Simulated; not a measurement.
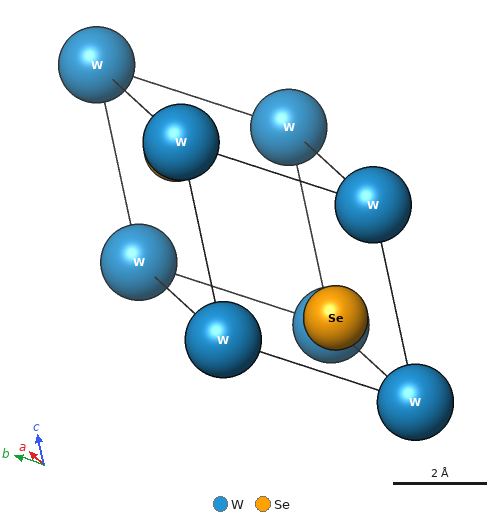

View from a general direction, drawn as a spheres-only model. Thin lines show the simulation cell, with boundary atoms drawn in all their periodic places.

Input
```yaml
crystal:
  lattice:
    - [0.0, 3.0821475379, 3.0821475379]
    - [3.0821475379, 0.0, 3.0821475379]
    - [3.0821475379, 3.0821475379, 0.0]
  atoms:
    - { symbol: W, position: [0.0, 0.0, 0.0] }
    - { symbol: Se, position: [0.75, 0.75, 0.75] }
    - { symbol: Se, position: [0.25, 0.25, 0.25] }
kpoints:
  mp_grid: { grid: [8, 8, 8] }
  band_path:
    path:
      - [0.0, 0.0, 0.0]
      - [0.5, 0.0, 0.5]
      - [0.625, 0.25, 0.625]
      - [0.375, 0.375, 0.75]
      - [0.5, 0.5, 0.5]
      - [0.5, 0.25, 0.75]
    npoints: 1
hamiltonian:
  xc: r2scan
  dispersion: rvv10
scf:
  occupations: { method: fermi_dirac, width: 0.03 }
  n_extra_bands: 4
output:
  forces: true
  stress: true
  eigenvalues: true
```
Run as:
```sh
dft run input.yaml --threads 2 --pin off --max-ram 2211MiB --backend cpu --events-out ev --progress --plain --runs-dir out
```

Level of theory and settings: DFT, r2SCAN+rVV10, plane waves, PAW, a kinetic-energy cutoff of 500 eV, an 8×8×8 k-point grid, Fermi-Dirac smearing of 0.03 eV, no spin polarisation.

### What does the calculation say: metal or gapped?

No gap: in this calculation bands cross the Fermi level.

### State the hydrostatic pressure.

The computed pressure is -1.0 GPa (stretched: it would shrink).

The cell started as a structure type filled with these elements by a generator (whether the compound takes this form wasn't checked). Earlier steps of the study may have refined or changed the cell and positions. It was run through an electronic-structure code as a DFT input.

Run time: the r2SCAN+rVV10 single point behind this (3 atoms in its input) took 11 s on 2 threads of Arm Neoverse N1, with a peak memory of 0.58 GiB. The host was shared, so the time is rough. The program was a development build.
